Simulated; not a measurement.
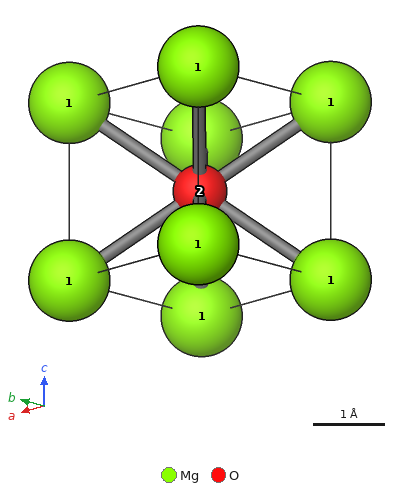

**Figure 1.** The structure (ball-and-stick view of the cell of the calculation, seen at an oblique angle; atoms are numbered from 1 in the order of the input).

**GW calculation of MgO**

System: MgO (Pm-3m, 2 atoms in the cell).
Method: DFT, LDA, plane waves, PAW, no spin polarisation.

The structure was built on a prototype by a generator. The geometry comes from this level: r2SCAN. It belongs to a series of runs on one base structure; here: G0W0 settings. Figures and captions count atoms from 1; the log counts them from 0 in places.

**What the program printed**
```
Engine: dft, aarch64-unknown-linux-gnu
Pseudopotentials: kind: paw
Pseudopotential: Mg, paw, valence charge 10, recommended cutoff 420 eV (normal), Mg.paw
Pseudopotential: O, paw, valence charge 6, recommended cutoff 420 eV (normal), O.paw
Functional definition: SPW92
  exchange = slater_x
  correlation = pw_c
Crystal: 2 atoms, lattice volume = 18.054 Å³
Basis set: ecut = 420 eV, 365 PW (Γ)
Bands: 12, of which v1, the nominal top of the filled ones, is band 8 counted from 1 (7 counted from 0)
Symmetry: 48 space group operations
Space group: Pm-3m (ITA 221), of the structure as read, at distance tolerance 2.6e-5 Å
k-points: 10 of 64
Non-local potential: Mg, projectors of the file, l = 0: 3, l = 1: 2, l = 2: 1
Non-local potential: O, projectors of the file, l = 0: 2, l = 1: 2, l = 2: 1
PAW form: soft (Blöchl's): semilocal exchange-correlation on the pseudo side does not see the compensation charge
PAW frozen core: Mg, regenerated for the run's functional, and the local potential with it (the file was generated under x = pbe(κ = 0.804, μ = 0.2195149727645171), c = pbe(β = 0.06672455060314922))
PAW frozen core: O, regenerated for the run's functional, and the local potential with it (the file was generated under x = pbe(κ = 0.804, μ = 0.2195149727645171), c = pbe(β = 0.06672455060314922))
PAW one-centre angular grid: Mg, 110 points (default); XC on 64 Gauss nodes
PAW one-centre angular grid: O, 110 points (default); XC on 64 Gauss nodes
Initial density: superposition of atomic densities (neutral atoms: chi_scale 0, normalization atom), corrected by the library's trained network
Initial wavefunctions: pseudopotential atomic-orbital guess
Functional: x = slater, c = lda
SCF iter   1: F=—  HF=-2458.519465 eV  |F-HF|=—  |Δ(HF+E_count)|=         —  Δρ=1.60e-2  dr2=3.63e-2  ethr=1.77e-3  ⟨swp⟩=4.4  Hψ=632  notcnv=0  defer=11
preconditioner: auto → none  [insulator: Δε(μ)=2.396 eV  Ē_g=17.383 eV  n_scr=6 (ndim 8)  ℏωp=24.7 eV  f_vac=0.000  ε∞_Penn≈3.0]
SCF iter   2: F=—  HF=-2458.506262 eV  |F-HF|=—  |Δ(HF+E_count)|=   1.32e-2  Δρ=7.77e-3  dr2=5.69e-3  ethr=2.27e-4  ⟨swp⟩=2.3  Hψ=251  notcnv=0  defer=15
SCF iter   3: F=—  HF=-2458.504080 eV  |F-HF|=—  |Δ(HF+E_count)|=   2.18e-3  Δρ=1.87e-3  dr2=4.51e-4  ethr=3.55e-5  ⟨swp⟩=2.3  Hψ=185  notcnv=0  defer=15
SCF iter   4: F=—  HF=-2458.503883 eV  |F-HF|=—  |Δ(HF+E_count)|=   1.97e-4  Δρ=4.55e-4  dr2=2.16e-5  ethr=2.82e-6  ⟨swp⟩=2.5  Hψ=204  notcnv=0  defer=8
SCF iter   5: F=—  HF=-2458.503875 eV  |F-HF|=—  |Δ(HF+E_count)|=   8.04e-6  Δρ=6.10e-5  dr2=4.65e-7  ethr=1.35e-7  ⟨swp⟩=1.5  Hψ=145  notcnv=0
SCF iter   6: F=-2458.503874 eV  HF=-2458.503874 eV  |F-HF|=5.88e-10  |Δ(HF+E_count)|=   2.13e-7  Δρ=3.25e-6  dr2=1.01e-9  ethr=6.25e-10  ⟨swp⟩=4.0  Hψ=424  notcnv=0
SCF 1 converged in 6 iterations: F = -2458.503874 eV  dr2 = 1.01e-9
  greatest PAW one-centre occupation: 1.000 electrons in one spin orbital (limit 2), on the Mg atom at site 0 (counted from 0), in its partial waves of l = 1
```

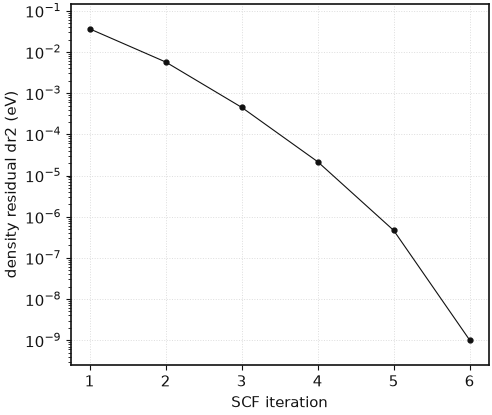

**Figure 2.** Convergence of the self-consistent field: density residual dr2 against the SCF iteration. The residual falls at every step.

```
NSCF: frozen V_eff on 10 k-points
G₀W₀ screening: q 1/10
G₀W₀ screening: q 2/10 (q-point 4)
G₀W₀ screening: q 3/10 (q-point 5)
G₀W₀ screening: q 4/10 (q-point 8)
G₀W₀ screening: q 5/10 (q-point 7)
G₀W₀ screening: q 6/10 (q-point 2)
G₀W₀ screening: q 7/10 (q-point 9)
G₀W₀ screening: q 8/10 (q-point 3)
G₀W₀ screening: q 9/10 (q-point 6)
G₀W₀ screening: q 10/10
G₀W₀ self-energy: k 1/3
G₀W₀ self-energy: k 2/3
G₀W₀ self-energy: k 3/3
SCF converged after 6 iterations
Free energy (F): -2458.503874 eV
Harris-Foulkes:  -2458.503874 eV  (|F-HF|=5.88e-10)
Internal energy: -2458.503874 eV  (E = F + TS)
E sigma→0 (E₀):  -2458.503874 eV
Fermi energy:    9.917562 eV
--- Per-component energies (eV) ---
  E_band       = -288.784421
  E_kinetic    = 254.339166
  E_local      = -1537.624819  (includes V_loc(G=0)·N_el)
  E_nonlocal   = 145.626001
  E_hartree    = 523.821804
  E_xc         = -103.558579
  E_vxc        = -133.650787  (∫ρ·V_xc dr)
  E_paw        = -418.213256  (= ΣΔE_a)
  E_vpaw       = -65.119912  (= ΣTr[D̂ρ^β])
  E_aug_tail   = 0.002504  (compensation charges beyond the density's cutoff)
  E_ewald      = -1323.144096
  E_core_change = 0.247401  (= ΣΔE_core)
  E_smearing   = -0.000000  (= −TS)
  E_closure    = 0.000000  (closes the sum)
  Σ components = -2458.503874   (vs F -2458.503874, Δ=0.00e0)
--- Band table (eV; the first three rows and the last of 10) ---
  k-point 0: bands = ["-64.0614", "-31.4230", "-31.4230", "-31.4230", "-8.4355", "8.8836", "8.8836", "8.8836", "12.4596", "20.1355", "20.1355", "30.0142"]
  k-point 1: bands = ["-64.0540", "-31.4949", "-31.4166", "-31.4166", "-7.8364", "5.5575", "9.1061", "9.1061", "14.7098", "20.6296", "21.4214", "28.9952"]
  k-point 2: bands = ["-64.0465", "-31.5662", "-31.4101", "-31.4101", "-7.1014", "3.2503", "9.3448", "9.3448", "16.8778", "19.2693", "24.1936", "27.2067"]
  k-point 9: bands = ["-64.0182", "-31.5240", "-31.5240", "-31.5240", "-5.3113", "6.2013", "6.2013", "6.2013", "17.1854", "17.1854", "17.1854", "26.0104"]
--- G₀W₀: contour deformation, 6 samples at zero and on the imaginary axis and 1 off it, 64 q-points, 25 empty bands' worth ---
  eigenvalues of the whole cell's RPA ε∞ on this k-mesh (on a slab, of 1 + 4πα/V) = 4.3682, 4.3682, 4.3682; static W/v taken at q = 0 is 0.228929
  bands read: the sum over 33 bands ends inside a degenerate multiplet in 3 slots, whose members it reads at an even weight; the widest, k=0: bands 32 to 34 (counted from 1) at 2/3 each
  gw.qp_kpoints: band_edges: 3 of 10 stored k-points solved, in 1 pass; an edge of the gap read off the rows below is read off those points alone
    valence top: of the k-points left out ik 3 came nearest to being solved in a further pass, in band 8 (counted from 1, as in the quasiparticle table): it holds the edge there only if its correction is more favourable than any solved in that band by at least 0.563 eV; those differ by 0.138 eV
    conduction bottom: of the k-points left out ik 1 came nearest to being solved in a further pass, in band 9 (counted from 1, as in the quasiparticle table): it holds the edge there only if its correction is more favourable than any solved in that band by at least 2.250 eV; those differ by 0.399 eV
    ik  band        ε_KS         Σx   Σc(E_QP)       V_xc       Z   E_QP_lin       E_QP  E_QP is
     0     8      8.8836   -25.8955     4.7571   -20.5783  0.7658     8.3192     8.3235  root
     0     9     12.4596   -10.8836    -3.7967   -15.9857  0.8218    13.7839    13.7650  root
     4     8      9.6206   -26.4191     4.6883   -21.2666  0.7680     9.1535     9.1563  root
     4     9     17.2257    -8.3495    -4.5488   -14.6023  0.8109    18.9732    18.9296  root
     5     8      9.9176   -26.7248     4.6615   -21.6416  0.7687     9.4935     9.4957  root
     5     9     14.6447    -6.0675    -4.3519   -11.8273  0.8345    16.0769    16.0526  root
```

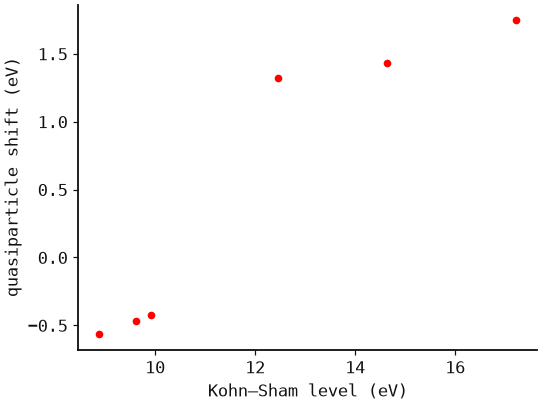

**Figure 3.** Quasiparticle corrections (linearised) against the Kohn–Sham levels, for the bands and k-points computed. On this mesh the gap goes from 2.54 to 4.27 eV.

This output came from the following input.

**The input**
```yaml
crystal:
  lattice:
    - [2.6233491285, 0.0, 0.0]
    - [0.0, 2.6233491285, 0.0]
    - [0.0, 0.0, 2.6233491285]
  atoms:
    - { symbol: Mg, position: [0.0, 0.0, 0.0] }
    - { symbol: O, position: [0.5, 0.5, 0.5] }
kpoints:
  mp_grid: { grid: [4, 4, 4] }
hamiltonian:
  xc: lda
scf:
  occupations: { method: fixed }
gw:
  n_empty_bands: 25
  ecut_chi: 100
  qp_bands: [v1, c1]
  qp_kpoints: band_edges
  screening: { model: contour_deformation }
```

Run as:
```bash
dft run input.yaml --threads 4 --pin off --max-ram 3686MiB --backend cpu --events-out ev --progress --plain --runs-dir out
```

**Key numbers**

- outcome: converged
- space group (tolerance 0.01 Å): Pm-3m (221)
- electrons treated: 16
- free energy: −2458.5039 eV
- Fermi energy: 9.918 eV
- gap on the k-point mesh: 2.54 eV
- quasiparticle gap on the mesh: 4.27 eV
- hardware: 4 threads of Arm Neoverse N1, 98 GiB of memory available, shared host
- wall time: 1.3 s (CPU time 3 s)
- peak memory: 0.25 GiB

**Notes**

Settings noted for this run: G0W0 settings. The GW levels are not extrapolated in basis or mesh.
